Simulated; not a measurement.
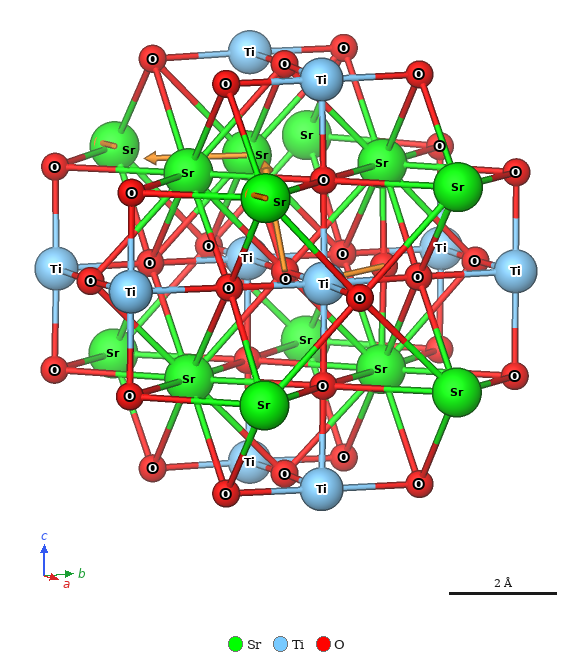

This is a relaxation of a defect cell of composition Sr₉Ti₈O₂₄. The starting structure is drawn; orange arrows show the displacements, at their true length.

Style: ball-and-stick. Shown: the atoms within 5.0 Å of the atom that moves most (axes of the cell of the calculation (origin shifted)), slightly off an axis.

Theory: DFT, PBEsol, PAW, plane waves.

Input file:
```yaml
crystal:
  lattice:
    - [7.782821, 0.000000, 0.000000]
    - [0.000000, 7.782821, 0.000000]
    - [0.000000, 0.000000, 7.782821]
  atoms:
    - { symbol: Sr, position: [0.997644, 0.999683, 0.996348] }
    - { symbol: Sr, position: [0.998018, 0.002722, 0.502201] }
    - { symbol: Sr, position: [0.001091, 0.498444, 0.003475] }
    - { symbol: Sr, position: [0.999314, 0.502141, 0.504379] }
    - { symbol: Sr, position: [0.498415, 0.000282, 0.997936] }
    - { symbol: Sr, position: [0.503563, 0.996262, 0.500843] }
    - { symbol: Sr, position: [0.502841, 0.497199, 0.997814] }
    - { symbol: Sr, position: [0.498250, 0.502489, 0.498538] }
    - { symbol: Sr, position: [0.249339, 0.247577, 0.499618] }
    - { symbol: Ti, position: [0.252254, 0.247995, 0.248669] }
    - { symbol: Ti, position: [0.251969, 0.254464, 0.751300] }
    - { symbol: Ti, position: [0.252306, 0.751829, 0.248056] }
    - { symbol: Ti, position: [0.245792, 0.748331, 0.752203] }
    - { symbol: Ti, position: [0.749096, 0.252059, 0.249733] }
    - { symbol: Ti, position: [0.751632, 0.244967, 0.748535] }
    - { symbol: Ti, position: [0.752621, 0.748652, 0.255320] }
    - { symbol: Ti, position: [0.748753, 0.753654, 0.750121] }
    - { symbol: O, position: [0.247535, 0.250522, 0.999597] }
    - { symbol: O, position: [0.250703, 0.747509, 0.001140] }
    - { symbol: O, position: [0.245054, 0.751346, 0.495925] }
    - { symbol: O, position: [0.751779, 0.249460, 0.000563] }
    - { symbol: O, position: [0.748064, 0.251495, 0.501427] }
    - { symbol: O, position: [0.749662, 0.747646, 0.999354] }
    - { symbol: O, position: [0.752948, 0.750651, 0.496921] }
    - { symbol: O, position: [0.998915, 0.247391, 0.246714] }
    - { symbol: O, position: [0.999071, 0.251940, 0.751657] }
    - { symbol: O, position: [0.996716, 0.748690, 0.252017] }
    - { symbol: O, position: [0.002227, 0.751038, 0.749444] }
    - { symbol: O, position: [0.499009, 0.248715, 0.248596] }
    - { symbol: O, position: [0.496793, 0.248833, 0.753790] }
    - { symbol: O, position: [0.498077, 0.744079, 0.249404] }
    - { symbol: O, position: [0.497161, 0.748843, 0.749132] }
    - { symbol: O, position: [0.249188, 0.996893, 0.249108] }
    - { symbol: O, position: [0.250697, 0.002616, 0.747698] }
    - { symbol: O, position: [0.254190, 0.494715, 0.247604] }
    - { symbol: O, position: [0.255740, 0.497292, 0.750184] }
    - { symbol: O, position: [0.753221, 0.004112, 0.252881] }
    - { symbol: O, position: [0.750673, 0.997479, 0.750005] }
    - { symbol: O, position: [0.745578, 0.498957, 0.253729] }
    - { symbol: O, position: [0.753832, 0.498399, 0.748684] }
    - { symbol: O, position: [0.503962, 0.504128, 0.248891] }
  symmetry: { detect: false }
kpoints:
  mp_grid: { grid: [1, 1, 1], shift: [0.25, 0.25, 0.25] }
hamiltonian:
  xc: pbesol
scf:
  occupations: { method: fermi_dirac, width: 0.01 }
relax:
  f_tol: 0.03
  max_steps: 80
  escape_saddle: false
  adjacent_minimum: "off"
output:
  forces: true
  eigenvalues: true
  populations: true
```

Launched with:
```bash
dft run in.yaml --threads 8 --pin off --max-ram 118750MiB --runs-dir r --events-out ev --progress --plain --backend cuda --devices 0,
```

Q: What happened in the run?

A: The atom that moves furthest is O29 (2.47 Å roughly along [−1 0 1]). Largest moves by element: O 2.47 Å, Sr 1.95 Å, Ti 0.20 Å. The cell doesn't change. Among the contacts that change: Ti11–O29 4.360 → 2.011 Å, Ti14–O29 1.947 → 4.089 Å, Sr8–Sr9 2.773 → 4.737 Å, Sr5–O29 2.747 → 4.691 Å. New near contacts form: Sr4–O29 (4.79 → 2.92 Å), Sr5–O41 (4.38 → 2.77 Å), Sr6–O41 (4.41 → 3.06 Å), Sr9–O20 (3.86 → 2.28 Å). Near contacts open: Sr2–O20 (2.74 → 4.01 Å), Sr2–O33 (2.78 → 4.01 Å), Sr2–O34 (2.74 → 3.99 Å), Sr5–O29 (2.75 → 4.69 Å). Among the angles between lasting bonds that change: Sr8–O29–Sr9 60.2° → 165.5°, O25–Ti10–O29 179.5° → 88.7°, O18–Ti10–O29 91.1° → 179.4°. After 27 geometry steps the energy has fallen by 19.975 eV per cell of the calculation. The largest force component goes from 11 to 0.028 eV/Å. Cost: 22 s on 1 × NVIDIA GB300 Max-Q with 8 threads of Arm Neoverse-V2, peak memory 1.8 GiB.

Limits of the set-up: the periodic images lie only 7.8 Å apart, so the values are limited by the cell's size.
